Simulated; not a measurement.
Input

```
crystal:
  lattice:
    - [4.4866002162, 0.0, 0.0]
    - [0.0, 4.4866002162, 0.0]
    - [0.0, 0.0, 4.4866002162]
  atoms:
    - { symbol: Mo, position: [0.25, 0.25, 0.25] }
    - { symbol: Mo, position: [0.75, 0.75, 0.25] }
    - { symbol: Mo, position: [0.25, 0.75, 0.75] }
    - { symbol: Mo, position: [0.75, 0.25, 0.75] }
    - { symbol: C, position: [0.0, 0.0, 0.0] }
    - { symbol: C, position: [0.5, 0.5, 0.5] }
basis:
  ecutwfc: 420
kpoints:
  mp_grid: { grid: [8, 8, 8] }
hamiltonian:
  xc: pbe
scf:
  occupations: { method: gaussian, width: 0.1 }
output:
  forces: true
  stress: true
  eigenvalues: true
  write_density: true
  write_potential: true
  elf: true
  volumetric_format: npy
relax:
  adjacent_minimum: "off"
  f_tol: 0.01
  max_steps: 80
  cell: { stress_tol: 0.05 }
```

Launched as:

```sh
dft run input.yaml --threads 1 --pin off --max-ram 2560MiB --backend cpu --events-out ev --progress --plain --runs-dir out
```

Below, planes, directions and counts refer to the conventional cell (a = 4.49 Å, b = 4.49 Å, c = 4.49 Å, α = 90.00°, β = 90.00°, γ = 90.00°).

The fields are those of the relaxed geometry.

Space group Pn-3m; a structure generated by program, which may or may not match a known phase; computed without spin polarisation.

Computed with DFT PBE, scalar-relativistic, plane waves, PAW.

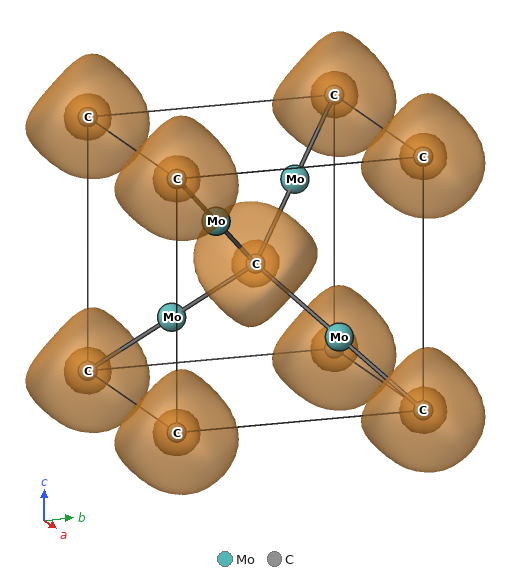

Mo2C. Isosurface of the ELF at 0.55 (orange), seen slightly off an axis. Core shells and regions of very low density are left out. Sticks mark near contacts.

In a PAW calculation such maps are meaningful between the atoms, not at the nuclei.

Question: Where are the electrons localised?

Answer: At this value the surface marks out two regions wrapped around C (the valence shell of each), counted in one cell of 6 atoms. Any copies at cell faces, edges or corners count once. Profiles from the grid: Mo–C (1.94 Å): the ELF peaks at about 0.75 in the valence shell of C, 0.6 Å from its nucleus, and drops to about 0.35 between the two atoms.

Question: Does the calculation make it a metal, or give it a gap?

Answer: It has no gap at the Fermi level at this level of theory.

The PBE cell relaxation behind this (6 atoms in its input) took 11 s of wall time on one thread of Intel Xeon 6975P-C (Granite Rapids), with a peak memory of 0.44 GiB. The host was shared with other jobs. The program was a development build.
